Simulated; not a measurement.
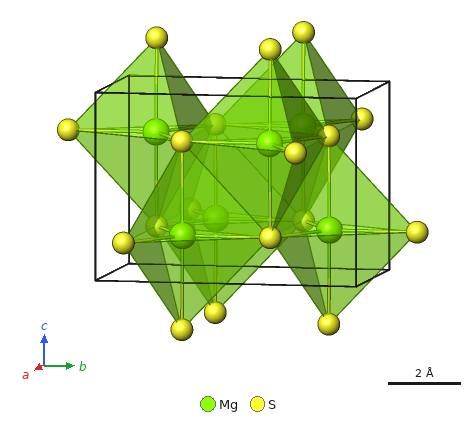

This polyhedral model is shown slightly off an axis. The edges of the conventional unit cell are marked. A few atoms beyond the faces are included.

MgS, space group Cmcm (No. 63), a = 4.407 Å, b = 7.440 Å, c = 5.285 Å, α = 90.00°, β = 90.00°, γ = 90.00°. Provenance: a structure type filled with these elements by a generator (whether the compound takes this form wasn't checked). The cell was then strained or its atoms displaced on purpose. It was run through an electronic-structure code as a DFT input.

This one geometry was computed with an electronic-structure code (DFT, plane waves, PAW) at three levels of theory: PBE, HSE06 and r2SCAN. It was relaxed with r2SCAN and then strained.

**How does the band gap change with the level of theory?**

PBE: a gap of 2.92 eV, direct; r2SCAN: a gap of 3.56 eV, direct; HSE06: a gap of 3.92 eV, direct.

**Collect the results in a table.**

| level | cutoff (eV) | k-mesh of the run's cell | gap (eV) | pressure (GPa) |
| --- | --- | --- | --- | --- |
| PBE | 420 | 12×12×6 | 2.92 | -0.5 |
| HSE06 | 420 | 6×6×4 | 3.92 | -1.7 |
| r2SCAN | 500 | 12×12×6 | 3.56 | -1.6 |

Gaps are taken on the k-mesh, the band path or extra points of each run.

Wall time of the runs with 4 atoms in the input: PBE single point, 9.9 s; r2SCAN single point, 21 s; HSE06 single point, 2.2 min. They ran on 4 threads (processor not recorded). Launch command: `dft run input.yaml --threads 4 --pin off --max-ram 3686MiB --backend cpu --events-out ev --progress --plain --runs-dir out`. Each time covers all that its run computed. The program was a development build.
